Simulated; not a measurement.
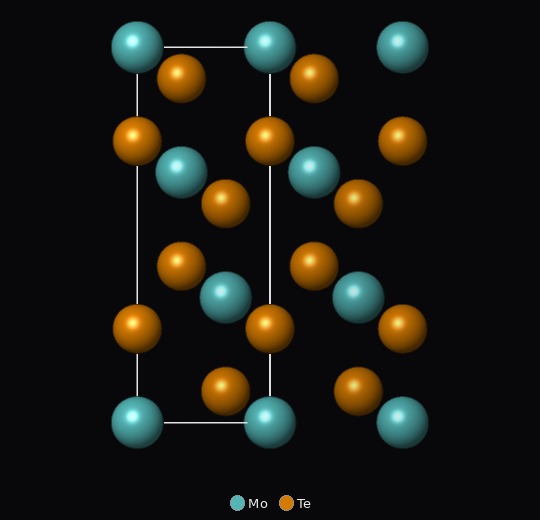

The picture looks along a close-packed row of the hexagonal mesh; [111] points upwards. Every atom sits on one of the three columns of the mesh; call them A, B, C in the order in which they first turn up. The box is the hexagonal cell of the face-centred cubic lattice. The sequence starts with the first layer at or above the cell's origin.

Te2Mo (space group Fm-3m, No. 225): the input geometry of an electronic-structure calculation (not necessarily at equilibrium); the starting structure was generated, so it need not be a known form of this composition.

**Read off the stacking sequence over one period.**

Mo(A) – Te(B) – Te(A) – Mo(B) – Te(C) – Te(B) – Mo(C) – Te(A) – Te(C) (nine layers in 11.48 Å).

Heights of the layers:

| layer | atoms (column) | height (Å) | to next (Å) |
| --- | --- | --- | --- |
| 1 | Mo(A) | 0.00 | 0.96 |
| 2 | Te(B) | 0.96 | 1.91 |
| 3 | Te(A) | 2.87 | 0.96 |
| 4 | Mo(B) | 3.83 | 0.96 |
| 5 | Te(C) | 4.78 | 1.91 |
| 6 | Te(B) | 6.70 | 0.96 |
| 7 | Mo(C) | 7.66 | 0.96 |
| 8 | Te(A) | 8.61 | 1.91 |
| 9 | Te(C) | 10.53 | 0.96 |

Cost: the HSE06 single point behind this (3 atoms in its input) took 9.5 s (wall time) on 4 threads of Arm Neoverse V1. Command: `dft run input.yaml --threads 4 --pin off --max-ram 3686MiB --backend cpu --events-out ev --progress --plain --runs-dir out`. The host was shared, and the program was a development build.
